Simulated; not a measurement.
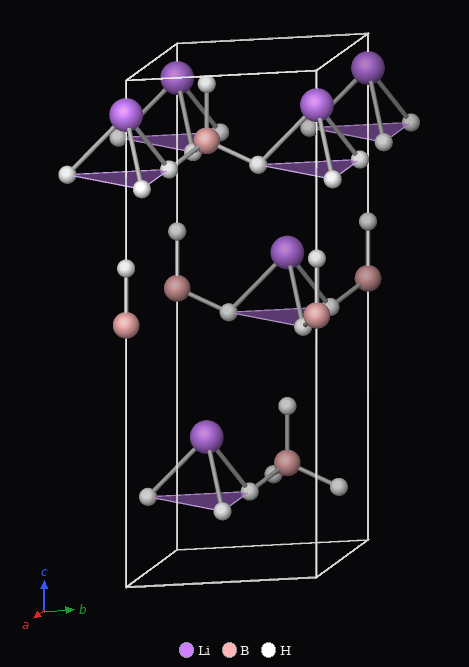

This polyhedral model is shown slightly off an axis. The conventional unit cell is drawn as a box. Some atoms of the next cells are drawn as well. Cell: a = 4.19 Å, b = 4.19 Å, c = 10.94 Å, α = 90.00°, β = 90.00°, γ = 120.00°.

Provenance: a structure type filled with these elements by a generator (whether the compound takes this form wasn't checked). Earlier steps of the study may have refined or changed the cell and positions. The program was used for an electronic-structure calculation on it.

> Give a description of the structure.

Chemical formula LiBH4. The atoms follow space group R3m (No. 160); the Bravais lattice is rhombohedral (trigonal R). In the cell are 3 Li, 3 B, 12 H, which makes 3 formula units. Li is coordinated by three H in a trigonal pyramidal arrangement at about 1.9 Å. B is coordinated by four H in a tetrahedral arrangement at about 1.2 Å. H takes two kinds of site: 9b with one Li and one B in a bent arrangement (about 1.9 Å to Li, 1.2 Å to B); 3a with one B at about 1.2 Å. The contacts within bonding distance build LiBH4 layers parallel to (001).

Computational set-up: DFT r2SCAN, scalar-relativistic, plane waves, PAW, plane waves to 500 eV, k-points about 0.30 Å⁻¹ apart, Gaussian smearing of 0.02 eV, no spin polarisation.

> What is the band gap, if any?

An insulator at this level, with a gap of 6.69 eV, indirect.

> What does a Bader analysis give?

Li +0.92 e; B +1.78 e; H -0.67 e.

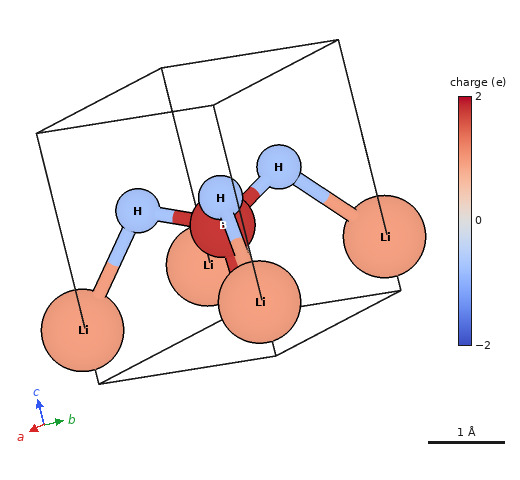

The atoms coloured by those charges. The run's cell of 6 atoms is drawn in a reduced setting, so axes and origin can differ from the first picture.

> Can this geometry be taken as optimised?

No. The largest force is 0.15 eV/Å, on H. The pressure is -0.9 GPa, so the cell would contract.

The r2SCAN single point behind this (6 atoms in its input) took 19 s (wall time) on 4 threads of Arm Neoverse V2, with a peak memory of 0.45 GiB. The command was `dft run input.yaml --threads 4 --pin off --max-ram 8192MiB --backend cpu --events-out ev --progress --plain --runs-dir out`. The host was shared with other jobs. The program was a development build.
